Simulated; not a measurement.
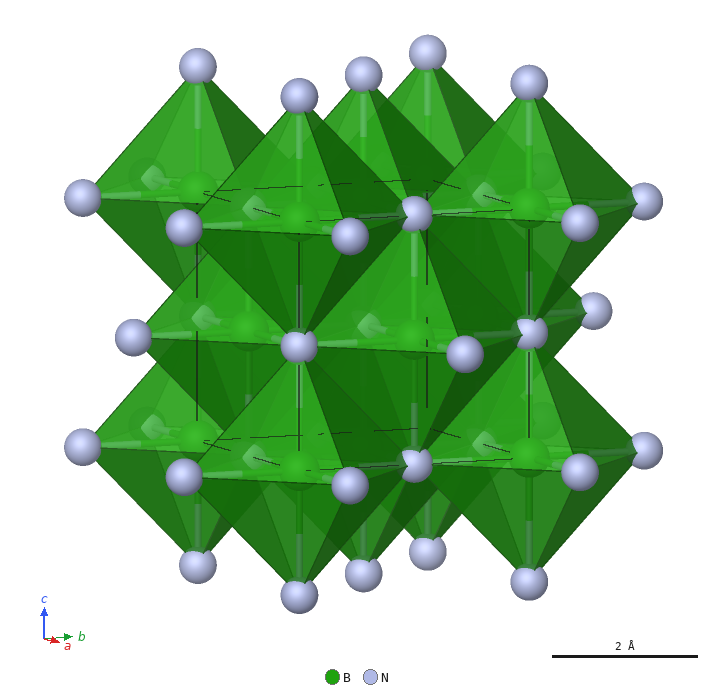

Shown here is a polyhedral view of the crystal, taken slightly off an axis. The conventional unit cell is drawn as a box. A few atoms beyond the faces are included.

BN, rock salt (NaCl type), space group Fm-3m (No. 225), a = 3.474 Å, b = 3.474 Å, c = 3.474 Å, α = 90.00°, β = 90.00°, γ = 90.00°. The structure was taken from a structure type filled with these elements by a generator (whether the compound takes this form wasn't checked). The cell was then strained or its atoms displaced on purpose. A calculation with the program used it as input.

This one geometry was computed with an electronic-structure code (DFT, plane waves, PAW) at three levels of theory: r2SCAN, HSE06 and PBE. It was relaxed with r2SCAN and then strained.

### Which level gives the highest pressure at this volume, and what does that say about its equilibrium volume?

Highest: PBE (10.0 GPa), which points to the largest equilibrium volume. Lowest, with the smallest volume: HSE06 (-2.3 GPa). Levels within 0.5 GPa of each other can't be told apart.

### How does the band gap change with the level of theory?

PBE: a gap of 1.31 eV, indirect; r2SCAN: a gap of 1.46 eV, indirect; HSE06: a gap of 2.31 eV, indirect.

### Collect the results in a table.

| level | cutoff (eV) | k-mesh of the run's cell | gap (eV) | pressure (GPa) |
| --- | --- | --- | --- | --- |
| r2SCAN | 500 | 12×12×12 | 1.46 | 6.2 |
| HSE06 | 420 | 8×8×8 | 2.31 | -2.3 |
| PBE | 420 | 12×12×12 | 1.31 | 10.0 |

Gaps are taken on the k-mesh, the band path or extra points of each run.

Wall-clock times with 2 atoms in the input: PBE single point, 0.6 s; r2SCAN single point, 0.98 s; HSE06 single point, 18 s. They ran on 2 threads of Arm Neoverse V1. Launch command: `dft run input.yaml --threads 2 --pin off --max-ram 2211MiB --backend cpu --events-out ev --progress --plain --runs-dir out`. Each time covers all that its run computed. The hosts were shared, and the program was a development build.
